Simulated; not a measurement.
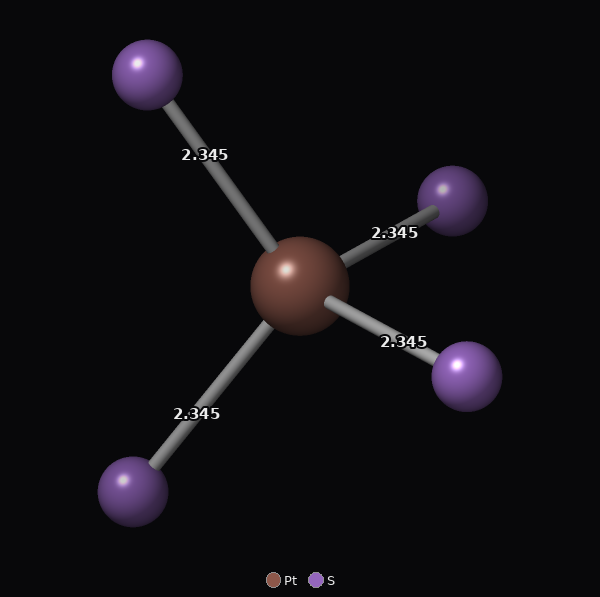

The surroundings of site Pt1 (at 0.000, 0.000, 0.000) in PtS (F-43m, No. 216), with bond lengths in Å.

Source of the atomic positions: the end point of a relaxation with DFT, PBE, PAW with the program's default frozen-core files, scalar-relativistic; the starting structure was generated, so it need not be a known form of this composition.

```xyz
8
Lattice="5.4148 0.0000 0.0000 0.0000 5.4148 0.0000 0.0000 0.0000 5.4148" Properties=species:S:1:pos:R:3 pbc="T T T"
Pt    0.0000    0.0000    0.0000
S     1.3537    1.3537    4.0611
Pt    0.0000    2.7074    2.7074
S     1.3537    4.0611    1.3537
Pt    2.7074    0.0000    2.7074
S     4.0611    1.3537    1.3537
Pt    2.7074    2.7074    0.0000
S     4.0611    4.0611    4.0611
```

Bond valence s = exp((R0 − d)/b), R0 fitted to published crystal structures with b = 0.37 Å; R0 in Å: Pt2+–S 2.104.

Calculate the bond-valence sum of Pt1 from the bonds drawn.

Answer. 4 × 0.521 = 2.09 v.u., against a formal valence of 2: a close match.

And over the whole structure?

Answer.
```tsv
site	x, y, z	formal valence	bond-valence sum	difference
Pt1	0.000, 0.000, 0.000	+2	2.11	0.11
S1	0.250, 0.250, 0.750	−2	2.11	0.11
```

These sums include all anions within 5 Å. The global instability index (root mean square of the differences over all atoms) is 0.11 v.u.: moderate strain, common in real structures. Cells relaxed with PBE tend to have slightly long bonds, which would lower such sums; a cell held at other lengths needn't follow.

Run time: the run behind this (2 atoms in its input) needed 14 s of wall time on one thread (processor not recorded). The program was a development build.
